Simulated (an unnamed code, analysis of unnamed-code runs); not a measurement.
# N_O under the (010) surface of TiO2: energy against depth

Question: does neutral N_O prefer the (010) surface of TiO2 or the inside, and by how much? The same defect is put at one site in each of several layers from the top towards the middle of one slab. Model: a cell of 96 host atoms with 1 O taken out and 1 N put in.

Main program and level: unnamed code; plane-wave PAW DFT, PBEsol; a slab with vacuum, neutral defects.

**1. Set-up**

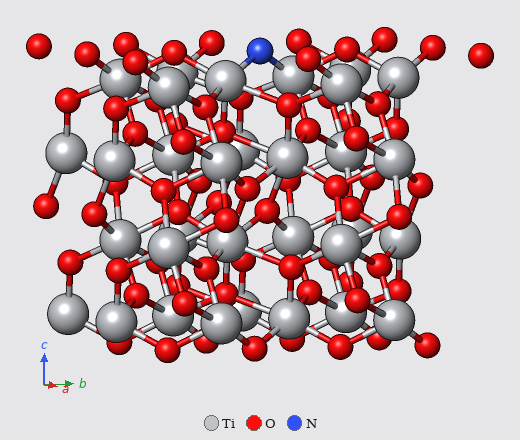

Start, viewed from the side, with the c axis up; titanium light grey, oxygen red, nitrogen blue. Bonds to atoms that aren't drawn are left out. Some periodic images of atoms are drawn too.

The cell holds 96 atoms: 32 Ti, 63 O and 1 N. Its edges and angles: a = 9.091 Å, b = 11.039 Å, c = 22.000 Å, α = 90.0°, β = 90.0°, γ = 90.0°. It derives from TiO2 (space group Pbcn), repeated 2×2×1. Vacuum lies along c. Nearest the centre at fractional (0.371, 0.544, 0.701): N47 at 0.00 Å, Ti31 at 1.80 Å, Ti6 at 1.87 Å, O94 at 2.66 Å, O19 at 2.72 Å, O41 at 2.76 Å, O17 at 2.76 Å, O46 at 2.83 Å.

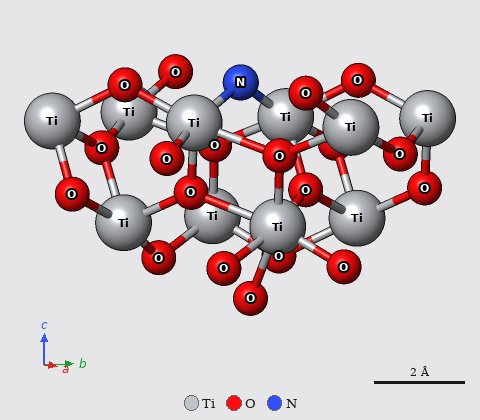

The atoms within 5 Å of the centre.

The cell's shortest repeat is 9.1 Å.

**2. The clean slab**

The slab is cut stoichiometric, symmetric and without a dipole, at the in-plane lattice of the database's bulk structure, and all its atoms relax. Miller indices refer to pymatgen's conventional standard cell, whose axes can be ordered otherwise than in the space-group symbol.

Contents of slab/input.yaml:

```yaml
crystal:
  lattice:
    - [4.54535, 0.0, 0.0]
    - [0.0, 5.519619, 0.0]
    - [0.0, 0.0, 22.0]
  atoms:
    - { symbol: Ti, position: [0.5, 0.6729909, 0.332641] }
    - { symbol: Ti, position: [1.0, 0.8270091, 0.4442137] }
    - { symbol: Ti, position: [0.5, 0.3270091, 0.4442137] }
    - { symbol: Ti, position: [1.0, 0.1729909, 0.332641] }
    - { symbol: Ti, position: [0.5, 0.6729909, 0.5557863] }
    - { symbol: Ti, position: [1.0, 0.8270091, 0.667359] }
    - { symbol: Ti, position: [0.5, 0.3270091, 0.667359] }
    - { symbol: Ti, position: [1.0, 0.1729909, 0.5557863] }
    - { symbol: O, position: [0.7285494, 0.6182754, 0.4818469] }
    - { symbol: O, position: [0.2285494, 0.8817246, 0.2950078] }
    - { symbol: O, position: [0.7714506, 0.8817246, 0.3702743] }
    - { symbol: O, position: [0.2714506, 0.6182754, 0.4065804] }
    - { symbol: O, position: [0.7285494, 0.3817246, 0.3702743] }
    - { symbol: O, position: [0.2285494, 0.1182754, 0.4065804] }
    - { symbol: O, position: [0.7714506, 0.1182754, 0.4818469] }
    - { symbol: O, position: [0.2714506, 0.3817246, 0.2950078] }
    - { symbol: O, position: [0.7285494, 0.6182754, 0.7049922] }
    - { symbol: O, position: [0.2285494, 0.8817246, 0.5181531] }
    - { symbol: O, position: [0.7714506, 0.8817246, 0.5934196] }
    - { symbol: O, position: [0.2714506, 0.6182754, 0.6297257] }
    - { symbol: O, position: [0.7285494, 0.3817246, 0.5934196] }
    - { symbol: O, position: [0.2285494, 0.1182754, 0.6297257] }
    - { symbol: O, position: [0.7714506, 0.1182754, 0.7049922] }
    - { symbol: O, position: [0.2714506, 0.3817246, 0.5181531] }
basis:
  ecutwfc: 420
  xc_grid: 2
hamiltonian:
  xc: pbesol
  pseudopotentials: { kind: paw, paw: { folder: soft_1 }, xc_functional: pbe }
kpoints:
  mp_grid: { grid: [2, 2, 1] }
scf:
  occupations: { method: fermi_dirac, width: 0.01 }
  max_iter: 80
relax:
  f_tol: 0.01
  max_steps: 100
  random_displacement: { amplitude: 0.03, seed: 2577 }
output:
  forces: true
  eigenvalues: true
```

The run is started by

```bash
dft run input.yaml --threads 32 --pin off --max-ram 84787MiB --backend cuda --events-out ev --progress --plain --runs-dir out --max-vram 78GiB
```

Numbers of over 12 decimals in the logs are rounded to 6 here.

What it wrote:

```text
[...]
Engine: dft, aarch64-unknown-linux-gnu
[...]
Pseudopotential: Ti, paw, valence charge 12, recommended cutoff 420 eV (normal), soft_1/Ti.paw
Pseudopotential: O, paw, valence charge 6, recommended cutoff 420 eV (normal), soft_1/O.paw
Functional definition: PBEsol
[...]
Crystal: 24 atoms, lattice volume = 551.949 Å³
Basis set: ecut = 420 eV, 10777 PW (Γ), exchange–correlation on 64×80×300 points (8 copies of the dense FFT grid, shifted against one another)
Bands: 120, of which v1, the nominal top of the filled ones, is band 96 counted from 1 (95 counted from 0)
[...]
k-points: 4
[...]
Functional: x = pbesol(κ = 0.804, μ = 0.123457), c = pbesol(β = 0.046)
[...]
SCF 1 converged in 15 iterations: F = -28792.435835 eV  dr2 = 6.83e-7
[...]
relax step   1: F+E_penalty+E_count = -28792.43583473 eV  Δ(F+E_penalty+E_count) = +0.000e0 eV  max|allowed force component| = 4.252e0 eV/Å  Δτ_max = 0.0000 Å  (15 SCF iters, dr2 threshold 2.50e-6 eV, [...]
[...]
SCF 2 converged in 8 iterations: F = -28794.085153 eV  dr2 = 2.43e-5
[...]
relax step   2: F+E_penalty+E_count = -28794.08515301 eV  Δ(F+E_penalty+E_count) = -1.649e0 eV  max|allowed force component| = 2.324e0 eV/Å  Δτ_max = 0.1625 Å  (8 SCF iters, dr2 threshold 1.00e-4 eV,  [...]
[...]
SCF 5 converged in 12 iterations: F = -28794.959641 eV  dr2 = 5.04e-9
[...]
SCF 9 converged in 3 iterations: F = -28794.964826 eV  dr2 = 1.58e-8
[...]
SCF converged after 3 iterations
[...]
--- Relaxed structure (9 steps of the walk, 8 accepted, 0 SCFs on fresh bases) ---
[...]
```

Elapsed: 4.8 s, on 1 × NVIDIA GB200 with 32 threads of Arm Neoverse V2, shared host; peak memory 1.2 GiB.

The steps of the relaxation:

```csv
step,energy less that of the first step (eV),largest force component (eV/Å)
1,0.0000,4.2519
2,-1.6493,2.3242
3,-2.4537,0.3881
4,-2.3959,1.2331
5,-2.5238,0.1897
6,-2.5251,0.0924
7,-2.5286,0.0405
8,-2.5290,0.0041
9,-2.5290,0.0041
```

Relaxation step 4 was tried and not accepted.

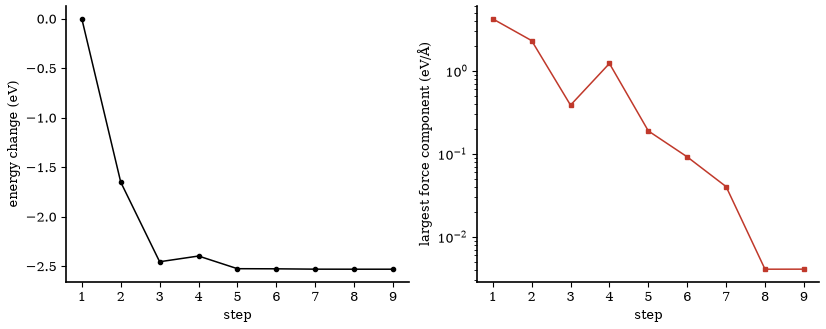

Energy and largest force along the relaxation.

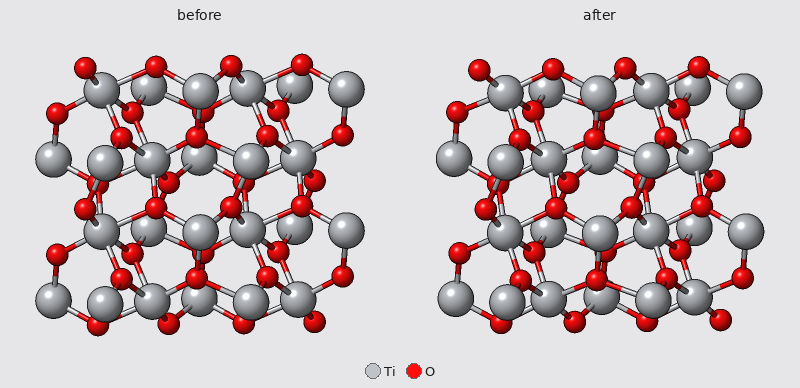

Before and after, at one scale.

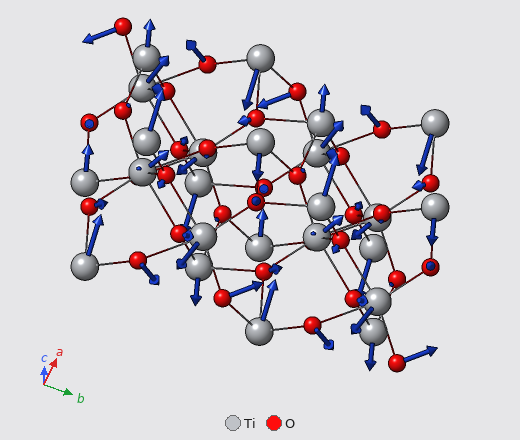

Displacements in the relaxation from the typed sites, exaggerated, the mean shift taken out; the longest in the cell stands for 0.27 Å. 1×2×1 cells are drawn. Some periodic images of atoms are drawn too.

The atoms that moved most (Å, from the sites as typed, ahead of the random displacement, the mean shift of all atoms taken out):

| atom | dx | dy | dz | length |
| --- | --- | --- | --- | --- |
| Ti1 | -0.260 | -0.026 | 0.079 | 0.273 |
| Ti7 | 0.260 | 0.026 | -0.079 | 0.273 |
| Ti4 | 0.260 | -0.026 | 0.079 | 0.273 |
| Ti6 | -0.260 | 0.026 | -0.079 | 0.273 |
| O16 | -0.130 | 0.173 | 0.072 | 0.228 |
| O17 | 0.130 | -0.173 | -0.072 | 0.228 |
| O10 | 0.130 | 0.173 | 0.072 | 0.228 |
| O23 | -0.130 | -0.173 | -0.072 | 0.228 |

Final coordinates:

```xyz
24
Lattice="4.5454 0.0000 0.0000 0.0000 5.5196 0.0000 0.0000 0.0000 22.0000" Properties=species:S:1:pos:R:3
Ti    2.0118    3.6907    7.3925
Ti    4.3748    4.6218    9.7287
Ti    2.4416    1.8619    9.7287
Ti    4.8046    0.9309    7.3924
Ti    2.1021    3.6623   12.2614
Ti    4.2846    4.5932   14.5977
Ti    2.5320    1.8333   14.5977
Ti    4.7143    0.9025   12.2614
O     3.2871    3.4224   10.5933
O     1.1678    5.0418    6.5570
O     3.5416    4.8539    8.0874
O     1.2119    3.4920    8.9959
O     3.2748    2.0942    8.0875
O     1.0591    0.7322    8.9958
O     3.5293    0.6626   10.5933
O     1.1032    2.2820    6.5571
O     3.4405    3.2421   15.4331
O     1.0144    4.8616   11.3969
O     3.4846    4.7920   12.9943
O     1.2690    3.4300   13.9027
O     3.3319    2.0322   12.9943
O     1.0023    0.6702   13.9026
O     3.3761    0.4823   15.4331
O     1.2567    2.1018   11.3969
```

With the common shift taken out, atoms move by up to 0.27 Å from the bulk-cut sites, and by up to 0.08 Å along the normal.

On a dense mesh the slab's energy differs by 3 meV an atom, so the sampling is kept; the layers are compared at one sampling, where most of this error should cancel, which was not tested.

**3. Does the supercell reconstruct?**

The clean supercell is relaxed from displaced atoms, since a reconstruction that only the larger cell allows would otherwise be counted to the defect.

Contents of pristine.relax/input.yaml:

```yaml
crystal:
  lattice:
    - [9.0907, 0.0, 0.0]
    - [0.0, 11.039238, 0.0]
    - [0.0, 0.0, 22.0]
  atoms:
    - { symbol: Ti, position: [0.22130042, 0.33432661, 0.3360206] }
    - { symbol: Ti, position: [0.48123663, 0.41866607, 0.44221502] }
    - { symbol: Ti, position: [0.26858141, 0.16866387, 0.44221462] }
    - { symbol: Ti, position: [0.52851551, 0.08432432, 0.33601813] }
[... 86 atom lines left out ...]
    - { symbol: O, position: [0.88331118, 0.93408735, 0.59065136] }
    - { symbol: O, position: [0.63958772, 0.81070615, 0.63194286] }
    - { symbol: O, position: [0.86652157, 0.68408984, 0.59065046] }
    - { symbol: O, position: [0.61025281, 0.56070691, 0.63193704] }
    - { symbol: O, position: [0.87138, 0.54369266, 0.70150312] }
    - { symbol: O, position: [0.63824263, 0.69038992, 0.51804193] }
basis:
  ecutwfc: 420
  xc_grid: 2
hamiltonian:
  xc: pbesol
  pseudopotentials: { kind: paw, paw: { folder: soft_1 }, xc_functional: pbe }
kpoints:
  mp_grid: { grid: [1, 1, 1] }
scf:
  occupations: { method: fermi_dirac, width: 0.01 }
  max_iter: 100
output:
  forces: true
relax:
  f_tol: 0.015
  max_steps: 80
  random_displacement: { amplitude: 0.05, seed: 2586 }
```

What it wrote:

```text
[...]
Crystal: 96 atoms, lattice volume = 2207.797 Å³
Basis set: ecut = 420 eV, 43131 PW (Γ), exchange–correlation on 128×150×300 points (8 copies of the dense FFT grid, shifted against one another)
Bands: 480, of which v1, the nominal top of the filled ones, is band 384 counted from 1 (383 counted from 0)
[...]
k-points: 1
[...]
relax step   1: F+E_penalty+E_count = -115177.91105787 eV  Δ(F+E_penalty+E_count) = +0.000e0 eV  max|allowed force component| = 2.159e0 eV/Å  Δτ_max = 0.0000 Å  (13 SCF iters, dr2 threshold 5.63e-6 eV [...]
[...]
SCF iter   2: F=—  HF=-115179.491986 eV  |F-HF|=—  |Δ(HF+E_count)|=   2.82e-1  Δρ=3.24e-3  dr2=2.50e-1  ethr=1.71e-4  ⟨swp⟩=7.0  Hψ=649  notcnv=0  defer=79
[...]
SCF iter   7: F=-115179.420290 eV  HF=-115179.420284 eV  |F-HF|=5.64e-6  |Δ(HF+E_count)|=   9.02e-6  Δρ=5.41e-5  dr2=5.91e-5  ethr=1.30e-8  ⟨swp⟩=3.0  Hψ=1733  notcnv=0
SCF 2 converged in 7 iterations: F = -115179.420290 eV  dr2 = 5.91e-5
[...]
SCF 5 converged in 8 iterations: F = -115179.859287 eV  dr2 = 4.84e-8
[...]
relax step   5: F+E_penalty+E_count = -115179.85928714 eV  Δ(F+E_penalty+E_count) = -9.481e-4 eV  max|allowed force component| = 1.064e-2 eV/Å  Δτ_max = 0.0075 Å  (8 SCF iters, accepted)
[...]
SCF converged after 8 iterations
[...]
```

It took 5.1 s on 1 × NVIDIA GB200 with 32 threads; peak memory 1.4 GiB.

Atoms end at most 0.00 Å from the small cell's positions, so the small cell's structure is at least a local minimum.

[end of part 1 of 2]

[Logs are printed without paths, hosts, clocks, repeated set-up lines and the standing remarks that a program may print on its own settings, such as how far it seeks lower states.]

[Hosts, paths, dates, database ids (printed as entryN), source tags and the programs' standing remarks are cut or masked in the printed files.]

[Maps of the electrostatic potential energy from the unnamed code leave out the sawtooth potential of an applied field or a dipole correction, so their vacuum need not be flat.]
